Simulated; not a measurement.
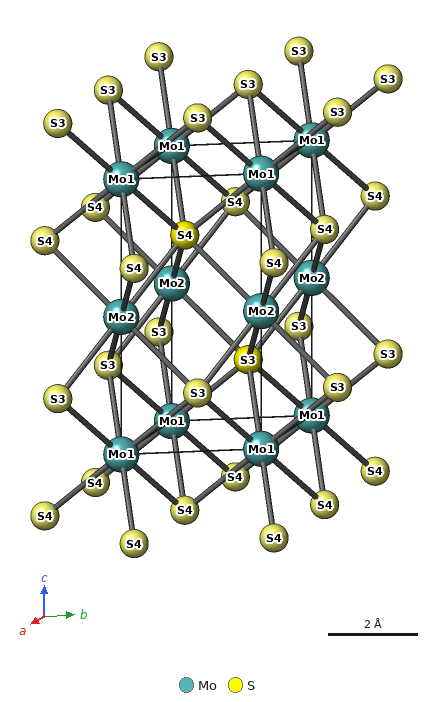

Figure 1. The structure as given in the input (ball-and-stick view of the cell of the calculation, seen slightly off an axis; neighbours outside the cell are drawn fainter; atoms are numbered from 1 in the order of the input). An atom can appear more than once, as a periodic image. Near neighbours in the periodic cell (some may lie outside the picture): Mo has 6 S at 2.44 Å; S has 6 Mo at 2.44 Å.

## What a change does: single-point calculation on MoS

System: MoS (P6₃/mmc, 4 atoms in the cell).
Method of run A: DFT PBEsol, scalar-relativistic, plane waves, PAW, spin-polarised.

The structure was built on a prototype by a generator; it need not be a known phase. Text and figures count atoms from 1; the logs count them from 0 in places.

**Input, run A**
```yaml
crystal:
  lattice:
    - [3.190387841, 0.0, 0.0]
    - [-1.5951939205, 2.7629569182, 0.0]
    - [0.0, 0.0, 6.4037196669]
  atoms:
    - { symbol: Mo, position: [0.0, 0.0, 0.0], spin: 3.5 }
    - { symbol: Mo, position: [0.0, 0.0, 0.5], spin: 3.5 }
    - { symbol: S, position: [0.3333333333, 0.6666666667, 0.25] }
    - { symbol: S, position: [0.6666666667, 0.3333333333, 0.75] }
basis:
  ecutwfc: 420
kpoints:
  mp_grid: { grid: [18, 18, 8] }
hamiltonian:
  xc: pbesol
scf:
  occupations: { method: gaussian, width: 0.1 }
  lower_state_search: "off"
output:
  forces: true
  stress: true
  eigenvalues: true
  populations: true
magnetization:
  spin_polarized: true
```

Launched with:
```bash
dft run input.yaml --threads 1 --pin off --max-ram 2560MiB --backend cpu --events-out ev --progress --plain --runs-dir out
```

Hardware: 1 thread of Intel Xeon @ 2.50GHz (Skylake/Cascade Lake), 189 GiB of memory available, shared host.

**Output, shortened to warnings, some set-up lines, iterations and results (run A)**
```
WARN: the starting moments were not kept: the SCF closed with an absolute magnetisation of 4.0e-6 μB, where they sum to 7 μB in size (2 sites). That is at most 0.1 of that sum. Measured as dr2_m measures the in/out step, that magnetisation stands 2.1e-12 eV from none, at or under the dr2_threshold of 1.0e-7 eV: it is no larger than a step whose dr2_m would equal this threshold. The system may …
Basis set: ecut = 420 eV, 1113 PW (Γ), exchange–correlation on 48×48×90 points (8 copies of the dense FFT grid, shifted against one another)
Symmetry: 24 space group operations
k-points: 185 of 2592
Initial density: superposition of atomic densities (chi_scale 0.1, normalization cell)
[...]
SCF iter   1: F=—  HF=-11566.082650 eV  |F-HF|=—  |Δ(HF+E_count)|=         —  Δρ=9.90e-2 (↑9.90e-2 ↓4.78e-2)  dr2=5.23e0  dr2_m=2.28e0  M=2.287 μB ∫|m|=2.390 μB  β_m=0.30  …
SCF iter   2: F=—  HF=-11565.126058 eV  |F-HF|=—  |Δ(HF+E_count)|=   9.57e-1  Δρ=8.17e-2 (↑8.17e-2 ↓5.02e-2)  dr2=1.78e0  dr2_m=2.06e0  M=2.392 μB ∫|m|=2.512 μB  β_m=0.30  …
SCF iter   3: F=—  HF=-11565.500776 eV  |F-HF|=—  |Δ(HF+E_count)|=   3.75e-1  Δρ=6.23e-2 (↑6.23e-2 ↓4.30e-2)  dr2=6.55e-1  dr2_m=1.34e0  M=1.919 μB ∫|m|=2.040 μB  β_m=0.65  …
SCF iter   4: F=—  HF=-11566.546133 eV  |F-HF|=—  |Δ(HF+E_count)|=    1.05e0  Δρ=1.25e-2 (↑1.24e-2 ↓1.25e-2)  dr2=5.14e-3  dr2_m=7.77e-2  M=0.551 μB ∫|m|=0.607 μB  β_m=0.79  …
SCF iter   5: F=—  HF=-11566.627369 eV  |F-HF|=—  |Δ(HF+E_count)|=   8.12e-2  Δρ=2.56e-3 (↑2.47e-3 ↓2.56e-3)  dr2=5.19e-4  dr2_m=3.00e-3  M=0.114 μB ∫|m|=0.127 μB  β_m=0.90  …
SCF iter   6: F=—  HF=-11566.631048 eV  |F-HF|=—  |Δ(HF+E_count)|=   3.68e-3  Δρ=2.94e-4 (↑2.33e-4 ↓2.94e-4)  dr2=4.62e-5  dr2_m=1.56e-5  M=0.001 μB ∫|m|=0.004 μB  β_m=0.95  …
SCF iter   7: F=—  HF=-11566.631058 eV  |F-HF|=—  |Δ(HF+E_count)|=   1.08e-5  Δρ=5.30e-5 (↑4.91e-5 ↓5.30e-5)  dr2=9.83e-7  dr2_m=8.19e-7  M=-0.002 μB ∫|m|=0.002 μB  β_m=0.97  …
SCF iter   8: F=-11566.631060 eV  HF=-11566.631060 eV  |F-HF|=1.92e-9  |Δ(HF+E_count)|=   1.07e-6  Δρ=7.52e-6 (↑7.52e-6 ↓6.72e-6)  dr2=2.47e-8  dr2_m=1.55e-8  M=-0.000 μB …
SCF iter   9: F=-11566.631060 eV  HF=-11566.631060 eV  |F-HF|=1.04e-10  |Δ(HF+E_count)|=   1.67e-8  Δρ=9.02e-7 (↑9.02e-7 ↓8.24e-7)  dr2=4.02e-10  dr2_m=2.28e-10  M=0.000 μB …
SCF iter  10: F=-11566.631060 eV  HF=-11566.631060 eV  |F-HF|=1.27e-11  |Δ(HF+E_count)|=  2.80e-10  Δρ=1.41e-7 (↑1.41e-7 ↓1.16e-7)  dr2=2.32e-11  dr2_m=3.28e-12  M=0.000 μB …
SCF 1 converged in 10 iterations: F = -11566.631060 eV  dr2 = 2.32e-11
SCF converged after 10 iterations
Magnetization: 0.0000 μB (20.0000 up, 20.0000 down)
Absolute magnetization: 0.0000 μB (∫|ρ↑−ρ↓|, with the PAW one-centre terms)
Spin contamination: 0.0000 ħ² per cell (⟨S²⟩ above its minimum at these occupations)
Per-site moments (μB) at R_I (Å): [(1.3487522570700069e-6, 1.0066888861632526), (1.3487522570485801e-6, 1.0066888861632526), (2.0793009244352633e-7, 1.0066888861632526), (2.0793009249895288e-7, 1.0066888861632526)]
Free energy (F): -11566.631060 eV
Harris-Foulkes:  -11566.631060 eV  (|F-HF|=1.27e-11)
Internal energy: -11566.614191 eV  (E = F + TS)
E sigma→0 (E₀):  -11566.622625 eV
Entropy (-TS):   -0.016868 eV (-4.217 meV/atom)
Fermi energy:    18.233223 eV
--- Per-component energies (eV) ---
  E_band       = -98.517105
  E_kinetic    = 1111.360860
  E_local      = -1983.811063  (includes V_loc(G=0)·N_el)
  E_nonlocal   = 347.552600
  E_hartree    = 683.338367
  E_xc         = -562.080147
  E_vxc        = -638.567062  (∫ρ·V_xc dr)
  E_paw        = -7457.281747  (= ΣΔE_a)
  E_vpaw       = -301.729405  (= ΣTr[D̂ρ^β])
  E_aug_tail   = 0.000083  (compensation charges beyond the density's cutoff)
  E_ewald      = -3706.235641
  E_core_change = 0.542497  (= ΣΔE_core)
  E_smearing   = -0.016868  (= −TS)
  E_closure    = -0.000000  (closes the sum)
  Σ components = -11566.631060   (vs F -11566.631060, Δ=0.00e0)
--- Forces (eV/Å), atoms counted from 1 ---
  atom   1  Mo    -0.00000000     0.00000000     0.00000000
  atom   2  Mo    -0.00000000    -0.00000000     0.00000000
  atom   3  S     -0.00000000    -0.00000000     0.00000000
  atom   4  S      0.00000000     0.00000000     0.00000000
  max |Σ_I F_I| component: 5.24e-31 eV/Å
--- Stress (GPa, compression-positive) ---
       -0.000509       0.000000       0.000000
        0.000000      -0.000509       0.000000
        0.000000       0.000000       0.001641
  P = ⅓ Tr σ = 0.0002 GPa (0.002 kbar)
--- Löwdin populations: 4 sites ---
  site symbol       q [e]    m [muB]
     0     Mo     13.9483     0.0000
     1     Mo     13.9483     0.0000
     2      S      5.8657     0.0000
     3      S      5.8657     0.0000
  spilling = 0.009302 (of n_electrons = 40.000000)
```

For run B the input was changed thus:
```diff
-  ecutwfc: 420
+  ecutwfc: 500
-  xc: pbesol
+  xc: r2scan
```

Predict how the results change.

The total energies belong to different methods, so their difference says nothing on which is more stable or more accurate. The pressure goes from 0.00 to 6.18 GPa. The functional changes from PBEsol to r2SCAN. The SCF takes 18 iterations against 10. The plane waves at Γ go from 1113 to 1409. On the same kind of shared host run B took about 3.7 times as long.

**Output, shortened to warnings, some set-up lines, iterations and results (run B)**
```
WARN: the starting moments were not kept: the SCF closed with an absolute magnetisation of 8.1e-6 μB, where they sum to 7 μB in size (2 sites). That is at most 0.1 of that sum. Measured as dr2_m measures the in/out step, that magnetisation stands 1.1e-11 eV from none, at or under the dr2_threshold of 1.0e-7 eV: it is no larger than a step whose dr2_m would equal this threshold. The system may …
Basis set: ecut = 500 eV, 1409 PW (Γ), exchange–correlation on 96×96×192 points (64 copies of the dense FFT grid, shifted against one another)
Symmetry: 24 space group operations
k-points: 185 of 2592
Initial density: superposition of atomic densities (chi_scale 0.1, normalization cell)
[...]
SCF iter   1: F=-11744.779654 eV  HF=-11747.203730 eV  |F-HF|=2.42e0  |Δ(HF+E_count)|=         —  Δρ=8.48e-2 (↑8.48e-2 ↓4.07e-2)  dr2=4.72e0  dr2_τ=2.69e-1  dr2_m=1.53e0  …
SCF iter   2: F=-11746.354143 eV  HF=-11746.247762 eV  |F-HF|=1.06e-1  |Δ(HF+E_count)|=   9.56e-1  Δρ=6.79e-2 (↑6.79e-2 ↓4.01e-2)  dr2=1.78e0  dr2_τ=1.32e-2  dr2_m=1.30e0  …
SCF iter   3: F=-11747.356076 eV  HF=-11747.229805 eV  |F-HF|=1.26e-1  |Δ(HF+E_count)|=   9.82e-1  Δρ=4.57e-2 (↑4.57e-2 ↓2.68e-2)  dr2=7.63e-1  dr2_τ=1.46e-2  dr2_m=5.70e-1  …
SCF iter   4: F=-11748.259427 eV  HF=-11748.095200 eV  |F-HF|=1.64e-1  |Δ(HF+E_count)|=   8.65e-1  Δρ=1.03e-2 (↑1.03e-2 ↓9.43e-3)  dr2=5.53e-2  dr2_τ=5.04e-3  dr2_m=2.12e-2  …
SCF iter   5: F=-11748.307745 eV  HF=-11748.210077 eV  |F-HF|=9.77e-2  |Δ(HF+E_count)|=   1.15e-1  Δρ=5.74e-3 (↑5.74e-3 ↓5.42e-3)  dr2=2.81e-2  dr2_τ=7.64e-4  dr2_m=1.81e-3  …
[... 9 lines ...]
SCF iter  15: F=-11748.333718 eV  HF=-11748.333718 eV  |F-HF|=1.46e-8  |Δ(HF+E_count)|=   1.13e-7  Δρ=2.44e-6 (↑2.44e-6 ↓2.02e-6)  dr2=5.43e-9  dr2_τ=6.46e-11  dr2_m=1.94e-10 …
SCF iter  16: F=-11748.333718 eV  HF=-11748.333718 eV  |F-HF|=3.28e-9  |Δ(HF+E_count)|=   1.35e-8  Δρ=1.23e-6 (↑1.23e-6 ↓9.57e-7)  dr2=8.37e-10  dr2_τ=2.28e-11  …
SCF iter  17: F=-11748.333718 eV  HF=-11748.333718 eV  |F-HF|=1.54e-9  |Δ(HF+E_count)|=   2.50e-9  Δρ=5.09e-7 (↑5.09e-7 ↓3.82e-7)  dr2=1.35e-10  dr2_τ=6.04e-12  …
SCF iter  18: F=-11748.333718 eV  HF=-11748.333718 eV  |F-HF|=5.51e-10  |Δ(HF+E_count)|=   1.08e-9  Δρ=2.23e-7 (↑2.23e-7 ↓1.94e-7)  dr2=4.12e-11  dr2_τ=1.22e-12  …
SCF 1 converged in 18 iterations: F = -11748.333718 eV  dr2 = 4.12e-11
this state was not tested for a lower state beside it, because the mixer in use, unlike msr1, does not test its closes by its own steps (another_mixer; see scf.mixing.algorithm and scf.lower_state_search)
SCF converged after 18 iterations
Magnetization: 0.0000 μB (20.0000 up, 20.0000 down)
Absolute magnetization: 0.0000 μB (∫|ρ↑−ρ↓|, with the PAW one-centre terms)
Spin contamination: 0.0000 ħ² per cell (⟨S²⟩ above its minimum at these occupations)
Per-site moments (μB) at R_I (Å): [(2.8471724687031937e-6, 1.0066888861632526), (2.8471724686837658e-6, 1.0066888861632526), (7.284004340011219e-8, 1.0066888861632526), (7.284004338813145e-8, 1.0066888861632526)]
Free energy (F): -11748.333718 eV
Harris-Foulkes:  -11748.333718 eV  (|F-HF|=5.51e-10)
Internal energy: -11748.318472 eV  (E = F + TS)
E sigma→0 (E₀):  -11748.326095 eV
Entropy (-TS):   -0.015246 eV (-3.812 meV/atom)
Fermi energy:    18.394384 eV
--- Per-component energies (eV) ---
  E_band       = -124.345415
  E_kinetic    = 1111.098175
  E_local      = -1978.944051  (includes V_loc(G=0)·N_el)
  E_nonlocal   = 343.389526
  E_hartree    = 683.401862
  E_xc         = -545.191121
  E_vxc        = -708.014805  (∫ρ·V_xc dr)
  E_paw        = -7655.175296  (= ΣΔE_a)
  E_vpaw       = -301.460290  (= ΣTr[D̂ρ^β])
  E_aug_tail   = 0.000014  (compensation charges beyond the density's cutoff)
  E_vtau       = 42.782176  (kinetic-family band-sum trace: ∫τ·v_τ [+ j·A + Jᵃ·Aᵃ] dr)
  E_ewald      = -3706.235641
  E_core_change = -0.661941  (= ΣΔE_core)
  E_smearing   = -0.015246  (= −TS)
  E_closure    = 0.000000  (closes the sum)
  Σ components = -11748.333718   (vs F -11748.333718, Δ=0.00e0)
--- Forces (eV/Å), atoms counted from 1 ---
  atom   1  Mo     0.00000000    -0.00000000     0.00000000
  atom   2  Mo     0.00000000    -0.00000000     0.00000000
  atom   3  S      0.00000000    -0.00000000     0.00000000
  atom   4  S     -0.00000000     0.00000000     0.00000000
  max |Σ_I F_I| component: 1.05e-30 eV/Å
--- Stress (GPa, compression-positive) ---
        6.730284      -0.000000       0.000000
        0.000000       6.730284       0.000000
        0.000000       0.000000       5.082096
  P = ⅓ Tr σ = 6.1809 GPa (61.809 kbar)
--- Löwdin populations: 4 sites ---
  site symbol       q [e]    m [muB]
     0     Mo     13.9116     0.0000
     1     Mo     13.9116     0.0000
     2      S      5.9117     0.0000
     3      S      5.9117     0.0000
  spilling = 0.008832 (of n_electrons = 40.000000)
```

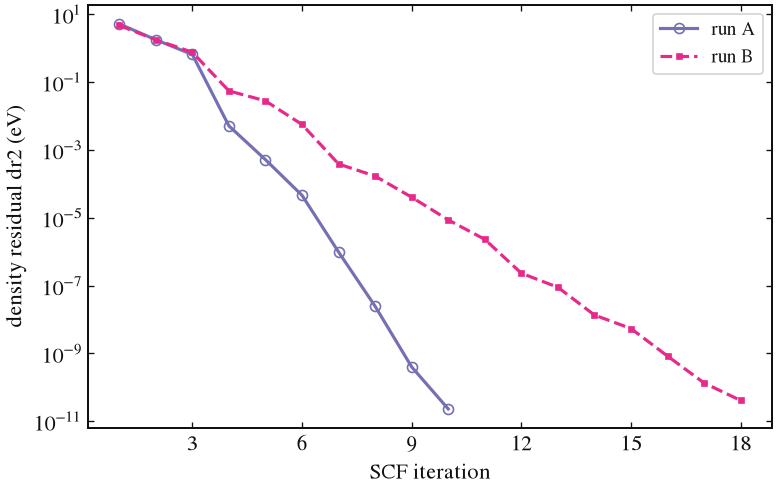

Figure 2. Convergence of the two runs: density residual dr2 against the SCF iteration. Run A takes 10 iterations in all, and run B takes 18.

**The two runs side by side**

| quantity | run A | run B |
| --- | --- | --- |
| outcome | converged | converged |
| free energy per atom (eV) | −2891.6578 | −2937.0834 |
| energy per atom, smearing taken to zero (eV) | −2891.6557 | −2937.0815 |
| gap on the mesh (eV) | 0.00 | 0.00 |
| net moment of the cell (μB) | 0.00 | 0.00 |
| absolute moment of the cell (μB) | 0.00 | 0.00 |
| pressure (GPa) | 0.00 | 6.18 |
| largest force (eV/Å) | 0.000 | 0.000 |
| SCF iterations | 10 | 18 |
| irreducible k-points | 185 | 185 |
| plane waves at Γ | 1113 | 1409 |
| wall time (shared host) | 88 s | 5.4 min |

For run A: Warnings: starting moments were lost or changed. For run B: The electronic state found may not be the lowest one. Warnings: starting moments were lost or changed; no lower state was ruled out. The cell is under a pressure of 6.2 GPa at this level, so it is not at its volume of zero pressure.
